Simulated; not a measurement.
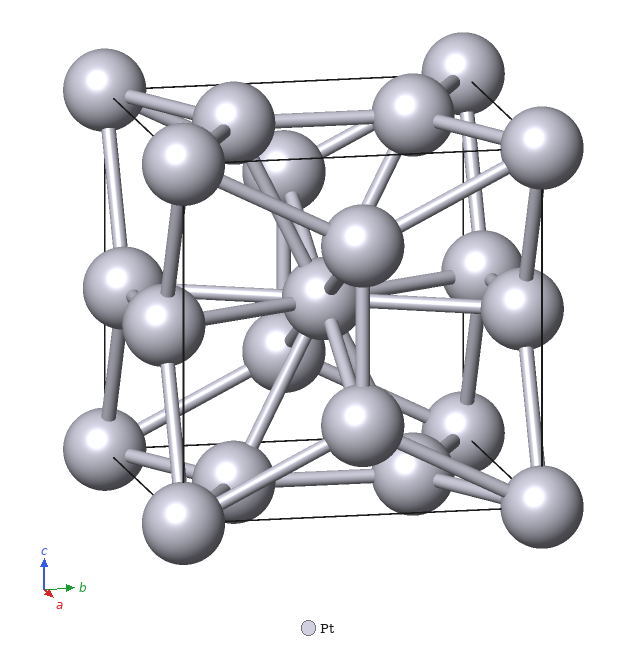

Drawn in the ball-and-stick manner and seen slightly off an axis. Atoms at the boundary of the conventional unit cell (the box) are drawn once for each face, edge or corner they touch.

Give the number of atoms in the outlined cell.

8 (platinum), counting shared atoms by their share.

State the lattice type.

Primitive cubic.

Which of the 230 space groups is it?

Pm-3n (No. 223), with Pt on 2a and Pt on 6c.

Starting structure: a textbook structure type filled with this element (whether it is the usual form wasn't checked). Atoms and cell were optimised with DFT PBE, scalar-relativistic, plane waves, PAW.

Time and hardware: the PBE cell relaxation behind this (8 atoms in its input) took 2 min on one thread (processor not recorded). The program was a development build.
